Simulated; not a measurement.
System: NiF2, space group Fm-3m, 6 atoms in the cell, fluorite type.

Space group Fm-3m (No. 225). a = 4.841 Å, b = 4.841 Å, c = 4.841 Å, α = 90.00°, β = 90.00°, γ = 90.00°
```tsv
atom	site	symmetry	x	y	z
Ni	4a	m-3m	0.0000	0.0000	0.0000
F	8c	-43m	0.7500	0.7500	0.2500
```

DFT LDA+U, scalar-relativistic, plane waves, PAW, Ueff = 4 eV on Ni atom 1 d; Ueff = 4 eV on Ni atom 4 d, spin-polarised, 7×7×7 k mesh, Gaussian smearing of 0.05 eV.

How will the Ni d shell be filled?

Counting eigenvalues over 0.6 as filled, Ni (atom A) has 8 filled d states (d⁸), 5 up and 3 down; the eigenvalues sum to 8.2; Ni (atom B) has 8 filled d states (d⁸), 3 up and 5 down; the eigenvalues sum to 8.2. The small eigenvalues come from mixing with neighbours' orbitals.

Start of the run: antiferromagnetic site moments held at first, then free. Such runs often end in metastable states, so this need not be the lowest one. The atoms aren't at rest in this cell (largest force 0.6 eV/Å), so the relaxed material can differ. The occupations of the open shells lower the symmetry of the state. The cell is at 6 GPa in this functional.

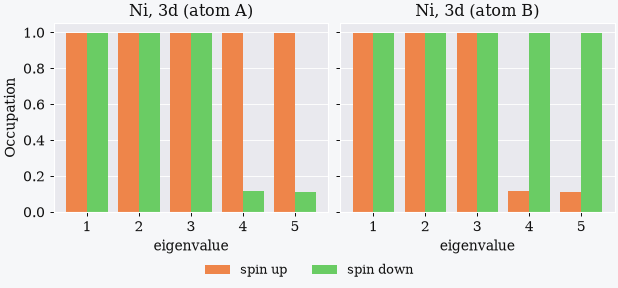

Eigenvalues of the local occupation matrix of the d shell, one panel for each unlike atom (Löwdin-orthogonalised atomic projectors).

The run behind this (6 atoms in its input) took 51 s of wall time on 4 threads of Arm Neoverse N1, with a peak memory of 0.99 GiB. Command: `dft run input.yaml --threads 4 --pin off --max-ram 6144MiB --backend cpu --events-out ev --progress --plain --runs-dir out`. The host was shared, so the time is rough. The program was a development build.
